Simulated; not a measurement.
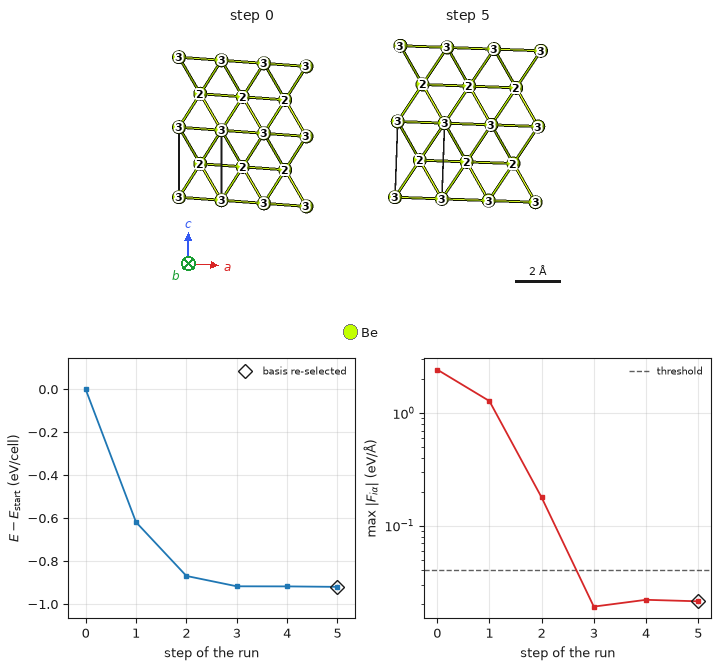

First and last geometry of a relaxation of crystalline Be (a generated structure, set up in P2/m) (coarse preliminary run), with the history of the run. A ball-and-stick model of the cell of the calculation, repeated 3 × 1 × 2 with one cell outlined, seen along the b axis.

All numbers below come from DFT PBE, scalar-relativistic, plane waves, PAW.

The input:
```yaml
crystal:
  lattice:
    - [1.90643178, 0.0, 0.0]
    - [0.0, 4.30047412, 0.0]
    - [-0.22599784, 0.0, 3.125502]
  atoms:
    - { symbol: Be, position: [0.5, 0.78314786, 0.5] }
    - { symbol: Be, position: [0.5, 0.21685214, 0.5] }
    - { symbol: Be, position: [0.0, 0.0, 0.0] }
basis:
  ecutwfc: 420
kpoints:
  mp_grid: { grid: [8, 4, 6] }
hamiltonian:
  xc: pbe
scf:
  occupations: { method: gaussian, width: 0.1 }
  lower_state_search: "off"
output:
  forces: true
  stress: true
  eigenvalues: true
relax:
  adjacent_minimum: "off"
  f_tol: 0.04
  max_steps: 70
  cell: { stress_tol: 0.4 }
```

Run as
```bash
dft run input.yaml --threads 1 --pin off --max-ram 2560MiB --backend cpu --events-out ev --progress --plain --runs-dir out
```

### What do the curves and the structures tell?

It converged. After 4 accepted moves (5 points after the start) the energy has fallen by 0.919 eV per cell of the calculation. The largest force component goes from 2.4 to 0.021 eV/Å. The pressure goes from 28.03 to 0.07 GPa. The SCF was repeated once at an unchanged geometry on a basis and grid sized afresh for the cell, which shifted the energy by 2.2 meV per cell of the calculation at most. The largest moves relative to the cell, 0.13 Å, are those of Be1 and Be2. Be1 goes along −b. Cell: a 1.906 → 2.098 Å (+10.1 %), b 4.300 → 4.173 Å (−3.0 %), c 3.134 → 3.392 Å (+8.2 %), β 94.1° → 90.0°. Volume +15.9 %. Near-neighbour distances that change, for instance: Be1–Be2 2.435 → 2.111 Å, Be1–Be3 2.004 → 2.245 Å, Be1–Be2 (another image) 1.865 → 2.062 Å, Be1–Be1 1.906 → 2.098 Å. The space group (tolerance 0.01 Å) goes from P2/m (No. 10) to Pmmm (No. 47). Cost: 14 s on 1 thread of Arm Neoverse N1 (shared host), peak memory 0.29 GiB.

Limits of the set-up: the k-point mesh may be coarse for a cell with partly filled bands.
